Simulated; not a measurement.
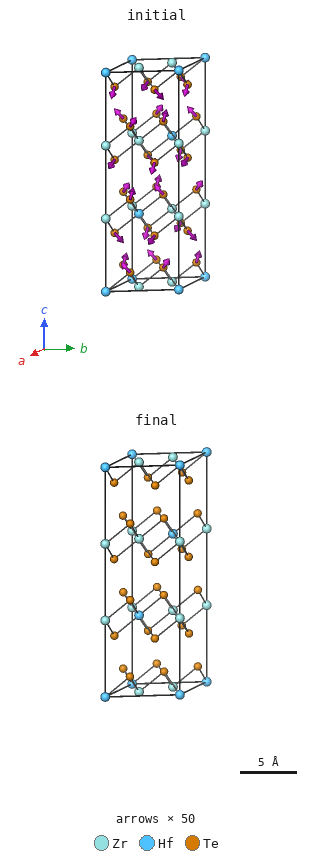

The structure of solid HfZr2Te6 (a generated structure, set up in R-3) (coarse preliminary run) before (top) and after (bottom) a relaxation, at one scale. The purple arrows give the displacements (the part carried along by the change of the cell is left out), magnified 50 times.

The picture is a ball-and-stick view of the conventional cell (3 times the calculation's cell), seen slightly off an axis. Lengths and directions refer to the drawn axes.

Level of theory: DFT PBE, scalar-relativistic, plane waves, PAW.

Input file:
```yaml
crystal:
  lattice:
    - [3.34705983, 1.93242589, 6.72212503]
    - [-3.34705983, 1.93242589, 6.72212503]
    - [0.0, -3.86485179, 6.72212503]
  atoms:
    - { symbol: Zr, position: [0.66666667, 0.66666667, 0.66666667] }
    - { symbol: Zr, position: [0.33333333, 0.33333333, 0.33333333] }
    - { symbol: Hf, position: [0.0, 0.0, 0.0] }
    - { symbol: Te, position: [0.75106271, 0.41772938, 0.08439604] }
    - { symbol: Te, position: [0.08439604, 0.75106271, 0.41772938] }
    - { symbol: Te, position: [0.41772938, 0.08439604, 0.75106271] }
    - { symbol: Te, position: [0.91560396, 0.24893729, 0.58227062] }
    - { symbol: Te, position: [0.24893729, 0.58227062, 0.91560396] }
    - { symbol: Te, position: [0.58227062, 0.91560396, 0.24893729] }
basis:
  ecutwfc: 420
kpoints:
  mp_grid: { grid: [3, 3, 3] }
hamiltonian:
  xc: pbe
scf:
  occupations: { method: gaussian, width: 0.1 }
  lower_state_search: "off"
output:
  forces: true
  stress: true
  eigenvalues: true
relax:
  adjacent_minimum: "off"
  f_tol: 0.04
  max_steps: 70
  cell: { stress_tol: 0.4 }
```

Command:
```bash
dft run input.yaml --threads 1 --pin off --max-ram 2560MiB --backend cpu --events-out ev --progress --plain --runs-dir out
```

Q: What changed between the two?

A: The largest moves relative to the cell, 0.027 Å, are those of Te4, Te5, Te6, Te7, Te8 and Te9. Te7 goes along [−3 0 1]. Zr and Hf stay in place. The volume changes by +9.4 %, with a = b 6.694 → 6.840 Å (+2.2 %), c 20.166 → 21.134 Å (+4.8 %). Near-neighbour distances that change, for instance: Zr1–Te4 2.806 → 2.914 Å, Hf3–Te4 2.806 → 2.893 Å. The space group stays R-3 (No. 148). Over 2 accepted moves (4 points after the start) the energy falls by 72.5 meV per atom. The largest force component goes from 1.3 to 0.0023 eV/Å. Pressure: 7.40 GPa at the start and 0.04 GPa at the end. The line search rejected the trial step at point 1 of the run, counted from 0. The SCF was repeated once at an unchanged geometry on a basis and grid sized afresh for the cell, which shifted the energy by 0.4 meV per atom at most. Cost: 59 s on 1 thread of Intel(R) Xeon(R) Platinum 8259CL CPU @ 2.50GHz (Skylake/Cascade Lake), on a shared host, peak memory 0.68 GiB.
